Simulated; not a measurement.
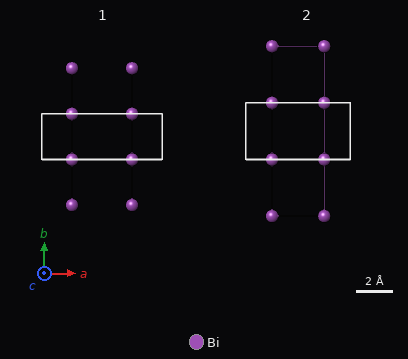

Two geometries of a crystal of Bi (a generated structure, set up in Pmma) (coarse preliminary run), drawn at one scale. One is the start of a relaxation, the other its converged end. The picture is a ball-and-stick view of the cell of the calculation, seen along the c axis.

Computed with an electronic-structure code, DFT PBE, scalar-relativistic, plane waves, PAW. Set-up: plane-wave cutoff 420 eV; k-point mesh 4 × 6 × 4; occupations gaussian; smearing width 0.1 eV; no spin polarisation; cell and atoms relaxed; force threshold 0.04 eV/Å; at most 70 steps.

Which geometry has the lower energy?

Answer. Structure 2 is the relaxed one. After 10 accepted moves (12 points after the start) the energy has fallen by 1684 meV per atom. The largest force component goes from 0.045 to 0.017 eV/Å. The pressure goes from 15.05 to 0.05 GPa. The SCF was repeated twice at an unchanged geometry on a basis and grid sized afresh for the cell, which shifted the energy by 16.4 meV per atom at most. The largest moves relative to the cell, 0.11 Å, are those of Bi atoms. The drawn cell changes as follows: a 6.782 → 5.893 Å (−13.1 %), b 2.575 → 3.195 Å (+24.1 %), c 4.364 → 3.599 Å (−17.5 %); the volume changes by −11.1 %. Near-neighbour distances that change, for instance: Bi–Bi 4.392 → 3.611 Å, Bi–Bi 4.364 → 3.599 Å, Bi–Bi 2.575 → 3.195 Å, Bi–Bi 3.737 → 3.312 Å. The space group stays Pmma (No. 51). The run took 20 s on 1 thread of Intel(R) Xeon(R) 6975P-C (Granite Rapids) (shared host), peak memory 0.38 GiB.

Limits of the set-up: the k-point mesh may be coarse for a cell with partly filled bands.
